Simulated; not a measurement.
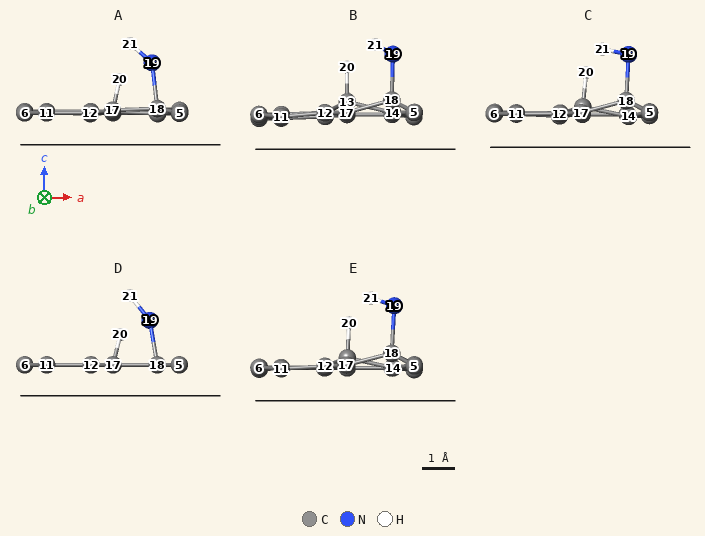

5 geometries from one relaxation of a slab of composition H2C18N, in shuffled order. Style: ball-and-stick. Shown: the cell of the calculation, outlined in the plane, without the vacuum (origin shifted), along the b axis.

It is NH2 on graphene monolayer, set down by a guess. The run was meant to prepare an end point of a later path (dissociation) calculation, from a guessed geometry; whether the relaxed structure still is that end point isn't judged here.

Level of theory: DFT PBE, scalar-relativistic, plane waves, PAW. (plane-wave cutoff 420 eV; k-point mesh 2 × 2 × 1; occupations gaussian; smearing width 0.02 eV; collinear spin; atoms relaxed in a fixed cell; force threshold 0.03 eV/Å; at most 60 steps)

Order the frames from highest to lowest energy.

D, A, C, E, B. They are steps 0, 1, 3, 4, 11, at +4.270 eV per cell of the calculation, +2.548 eV per cell of the calculation, +0.408 eV per cell of the calculation, +0.142 eV per cell of the calculation relative to the last. After 9 accepted moves (11 points after the start) the energy has fallen by 4.270 eV per cell of the calculation. Largest force component: 5.8 eV/Å at the start, 0.013 eV/Å at the end. The line search rejected the trial steps at points 7, 10 of the run, counted from 0. An H atom moves most relative to the structure's centre: 0.64 Å at 43° to the normal (+c side). By element the largest moves are H 0.64 Å, N 0.62 Å, C 0.38 Å. The cell stays as it was. Near-neighbour distances that change, for instance: C–N 1.903 → 2.405 Å, C–N 1.903 → 2.363 Å, H–N 1.131 → 1.035 Å, C–C 1.424 → 1.509 Å. Bond angles that change, for instance: C–N–H 151.1° → 106.4°, C–C–H 77.4° → 104.2°, C–C–N 80.9° → 107.0°. The program noted that the starting moments weren't kept. The run may lie on a higher electronic state than the lowest, so the end point isn't shown to be the ground-state structure.

Limits of the set-up: the periodic images lie only 7.4 Å apart, so the values are limited by the cell's size.

Run time: the PBE relaxation behind this (21 atoms in its input) took 3 min on 2 threads of Intel Xeon Platinum 8488C (Sapphire Rapids), with a peak memory of 1.2 GiB. Command: `dft run input.yaml --threads 2 --pin off --max-ram 5120MiB --backend cpu --events-out ev --progress --plain --runs-dir out`. The host was shared, so the time is rough. The program was a development build.
